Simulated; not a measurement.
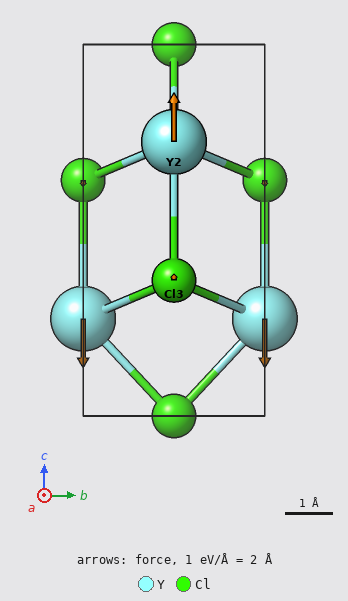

Starting geometry of crystalline Y₂Cl₃ (a generated structure, set up in P-4m2) (coarse preliminary run) with the computed forces as orange arrows. Style: ball-and-stick. Shown: the cell of the calculation, along the a axis.

These are results of DFT PBE, scalar-relativistic, plane waves, PAW, not measurements. Settings: plane-wave cutoff 420 eV; k-point mesh 4 × 4 × 2; occupations gaussian; smearing width 0.1 eV; no spin polarisation; cell and atoms relaxed; force threshold 0.04 eV/Å; at most 70 steps.

### Is this structure relaxed? If not, where do the atoms go?

It isn't relaxed: the largest force vector, on Y atoms, is 0.54 eV/Å. The final displacements follow the starting forces only in part (cosine between the two patterns 0.77). After 9 accepted moves (11 points after the start) the energy has fallen by 72.7 meV per atom. Largest force component: 0.54 eV/Å at the start, 0.0064 eV/Å at the end. Pressure: −3.48 GPa at the start and 0.10 GPa at the end. The line search rejected the trial step at point 8 of the run, counted from 0. The SCF was repeated once at an unchanged geometry on a basis and grid sized afresh for the cell, which shifted the energy by 0.6 meV per atom at most. The largest moves relative to the cell, 0.54 Å, are those of Y atoms. By element the largest moves are Y 0.54 Å, Cl 0.34 Å. Cell: a = b 3.920 → 3.675 Å (−6.2 %), c 8.012 → 9.427 Å (+17.7 %). Volume +3.4 %. Near-neighbour distances that change, for instance: Cl–Y 2.985 → 4.396 Å, Cl–Y 2.873 → 2.664 Å, Cl–Y 2.892 → 2.852 Å. Near contacts open: Cl–Y (2.99 → 4.40 Å). Bond angles that change, for instance: Cl–Y–Cl 146.8° → 131.4°, Y–Cl–Y 146.8° → 131.4°, Cl–Y–Cl 75.3° → 81.6°. The space group stays P-4m2 (No. 115).

Limits of the set-up: the k-point mesh may be coarse for a cell with partly filled bands; an odd number of electrons was run without spin polarisation, which fails if the electron would localise.

The PBE cell relaxation behind this (5 atoms in its input) took 30 s on one thread of Intel Xeon Platinum 8488C (Sapphire Rapids), with a peak memory of 0.41 GiB. The command was `dft run input.yaml --threads 1 --pin off --max-ram 2560MiB --backend cpu --events-out ev --progress --plain --runs-dir out`. The host was shared with other jobs. The program was a development build.
